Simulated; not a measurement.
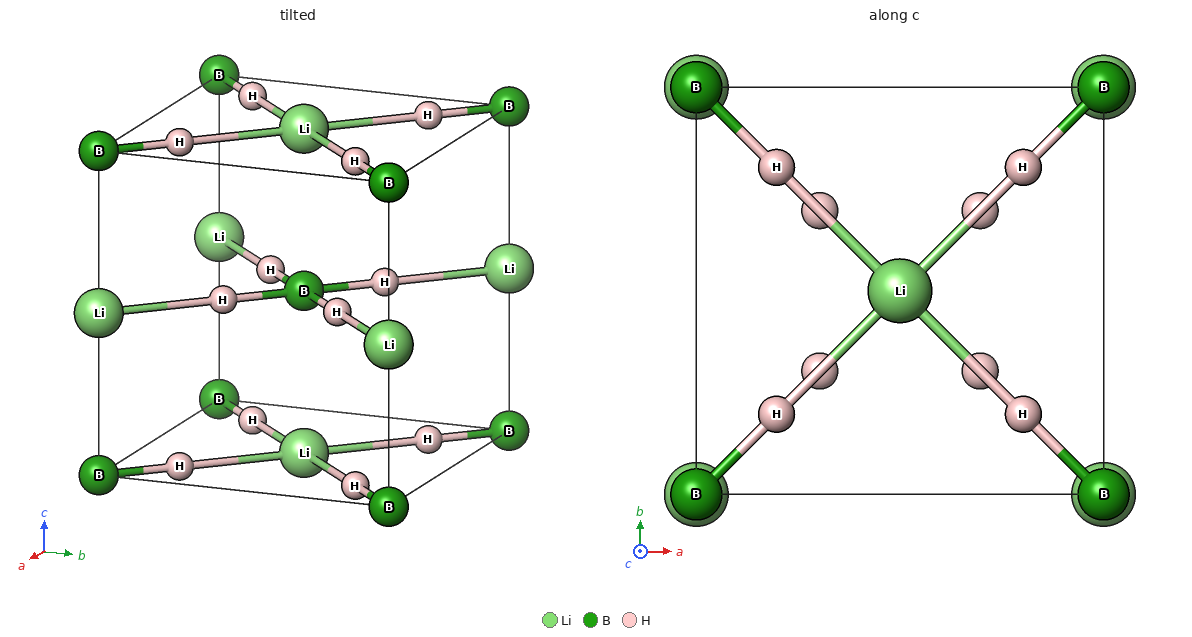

Drawn in the ball-and-stick manner and seen slightly off an axis and along the c axis. The edges of the conventional unit cell are marked. Cell: a = 4.56 Å, b = 4.56 Å, c = 4.88 Å, α = 90.00°, β = 90.00°, γ = 90.00°.

The initial geometry was a random cell made by a generator, so it need not be a real form of the compound. Earlier steps of the study may have refined or changed the cell and positions. It went into a calculation with the program.

Question: What structure is drawn here?

Answer: The formula is LiBH4. Space group I4/mmm (No. 139), lattice body-centred tetragonal. Content of the cell: 2 Li, 2 B, 8 H (Z = 2). About every Li there are four H in a square planar arrangement at about 2.0 Å. The neighbours of B are four H in a square planar arrangement at about 1.3 Å. H is coordinated by one B and one Li in a nearly linear arrangement (about 1.3 Å to B, 2.0 Å to Li). The bonds build LiBH4 layers parallel to (001).

Electronic-structure method: DFT PBE, scalar-relativistic, plane waves, PAW. Parameters: an energy cutoff of 420 eV, k-points about 0.16 Å⁻¹ apart, Gaussian smearing of 0.1 eV, no spin polarisation.

Question: What does the calculation say: metal or gapped?

Answer: A metal: bands cross the Fermi level.

Question: Predict the Bader charges.

Answer: Li +0.85 e; B +0.94 e; H -0.45 e.

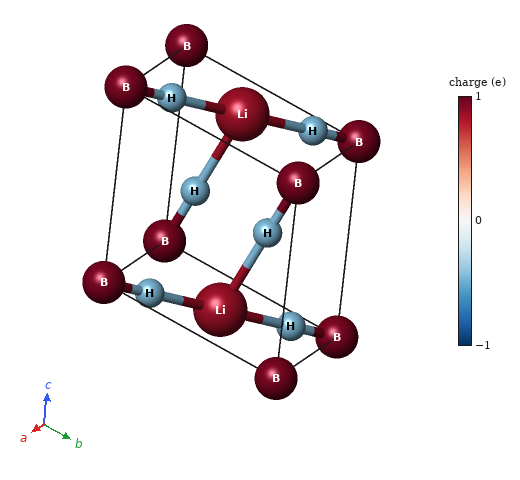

The atoms coloured by those charges. The run's cell of 6 atoms is drawn, so axes and origin can differ from the first picture.

Question: Is this the optimised geometry for these settings?

Answer: Yes. All forces vanish to within 0.01 eV/Å. The pressure is 0.0 GPa, close to zero.

The PBE single point behind this (6 atoms in its input) took 66 s (wall time) on one thread of Arm Neoverse V2, with a peak memory of 0.42 GiB. Command: `dft run input.yaml --threads 1 --pin off --max-ram 2048MiB --backend cpu --events-out ev --progress --plain --runs-dir out`. The host was shared, so the time is rough. The program was a development build.
